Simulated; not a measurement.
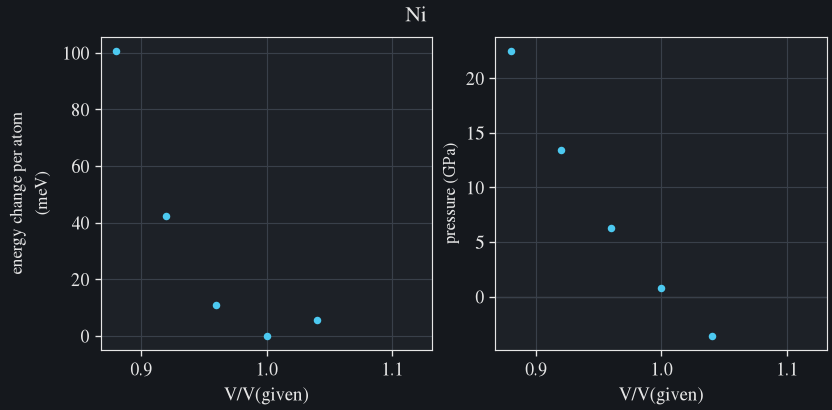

The figure shows the energy change per atom and pressure against V/V(given) for Ni, space group Pm-3m (No. 221).

The given structure:
```
CELL_PARAMETERS angstrom
0.00000 2.36415 2.36415
2.36415 0.00000 2.36415
2.36415 2.36415 0.00000
ATOMIC_POSITIONS crystal
Ni 0.00000 0.00000 0.00000
Ni 0.50000 0.50000 0.50000
```

How it was computed, with an electronic-structure code: plane-wave DFT, scalar-relativistic PAW made under PBE with cores redone for the functional, no dispersion; the given relaxed cell is scaled uniformly, energy at zero smearing counts from the unscaled cell, pressure at the given Fermi-Dirac smearing is positive in compression. Level: BLYP, spin-polarised. The state reached is ferromagnetic.

- wave cutoff: 420 eV
- smearing width: 0.05 eV
- k mesh: 13×13×13

V(given) is 13.21 Å³/atom.

The points at V/V(given) 1.08 and 1.12 are left out of the plot. What values does the calculation give there?

| V/V(given) | energy change per atom (meV) | pressure (GPa) |
| --- | --- | --- |
| 1.08 | 24 | −6.90 |
| 1.12 | 51 | −9.33 |

Limits of the calculation: search for a lower magnetic state is off.

Run times: 7 timed runs behind this (BLYP equation of state; inputs of 2 atoms) needed 3.8 to 4.2 s of wall time each (median 3.9 s), on 2 threads of Arm Neoverse V2. The hosts were shared, and the program was a development build.
